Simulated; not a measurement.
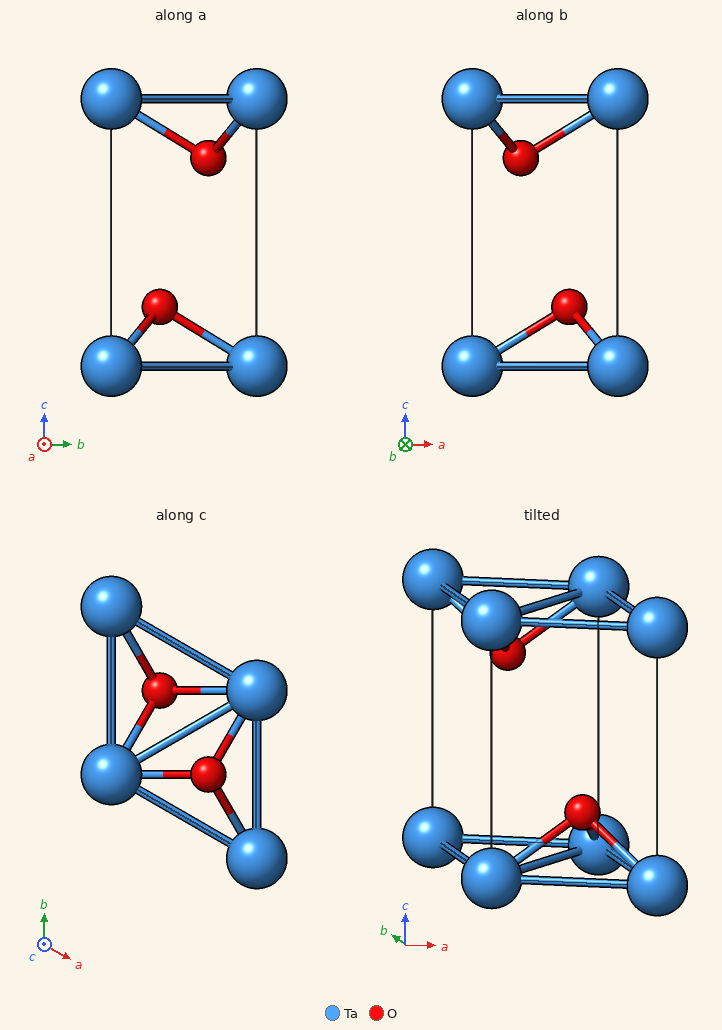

Structure drawing (ball-and-stick), viewed along the a axis, along the b axis, along the c axis and slightly off an axis. One conventional unit cell is framed, with atoms on its boundary repeated.

Lattice parameters: a = 3.058 Å, b = 3.058 Å, c = 4.866 Å, α = 90.00°, β = 90.00°, γ = 120.00°.

Question: Reconstruct the structure as a table of Wyckoff sites, with free fractional coordinates to two decimals.

Answer: Space group P-3m1 (No. 164).
| atom | site | x | y | z |
| --- | --- | --- | --- | --- |
| Ta | 1a | 0.00 | 0.00 | 0.00 |
| O | 2d | 0.6667 | 0.3333 | 0.22 |

It goes back to a structure type filled with these elements by a generator (whether the compound takes this form wasn't checked). Earlier steps of the study, as a rule a relaxation of our own, may have changed the cell and positions, so they can lie some per cent off the listed ones. It was run through an electronic-structure code as a DFT input.
